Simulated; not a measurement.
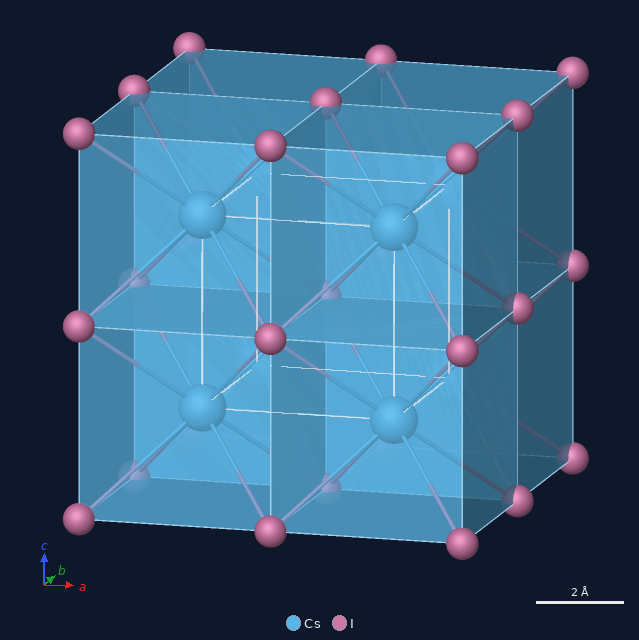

Structure drawing (polyhedral), viewed slightly off an axis. The lines enclose the unit cell; boundary atoms appear with their images. Some neighbours outside the box are added.

CsI, a = 4.608 Å, b = 4.608 Å, c = 4.569 Å, α = 90.00°, β = 90.00°, γ = 90.00°. Strictly the space group is P4/mmm (No. 123, within 0.01 Å). It is a distorted form of a primitive cubic structure, space group Pm-3m (No. 221) within 0.25 Å: caesium chloride (CsCl, B2) type. Starting structure: a structure type filled with these elements by a generator (whether the compound takes this form wasn't checked). The cell was then strained or its atoms displaced on purpose. The program was used for an electronic-structure calculation on it.

This one geometry was computed with an electronic-structure code (DFT, plane waves, PAW) at three levels of theory: HSE06, PBE and r2SCAN. It was relaxed with r2SCAN and then strained.

Q: How does the band gap change with the level of theory?

A: PBE: a gap of 3.80 eV, indirect; r2SCAN: a gap of 4.52 eV, indirect; HSE06: a gap of 4.80 eV, indirect.

Q: Collect the results in a table.

A:
| level | cutoff (eV) | k-mesh of the run's cell | gap (eV) | pressure (GPa) |
| --- | --- | --- | --- | --- |
| HSE06 | 420 | 4×4×4 | 4.80 | 0.3 |
| PBE | 420 | 6×6×6 | 3.80 | 0.5 |
| r2SCAN | 500 | 6×6×6 | 4.52 | 0.1 |

Gaps are taken on the k-mesh, the band path or extra points of each run.

Wall time of the runs with 2 atoms in the input: PBE single point, 5.9 s; r2SCAN single point, 11 s; HSE06 single point, 2.8 min. They ran on 4 threads (processor not recorded). Launch command: `dft run input.yaml --threads 4 --pin off --max-ram 3686MiB --backend cpu --events-out ev --progress --plain --runs-dir out`. This isn't a like-for-like benchmark. The program was a development build.
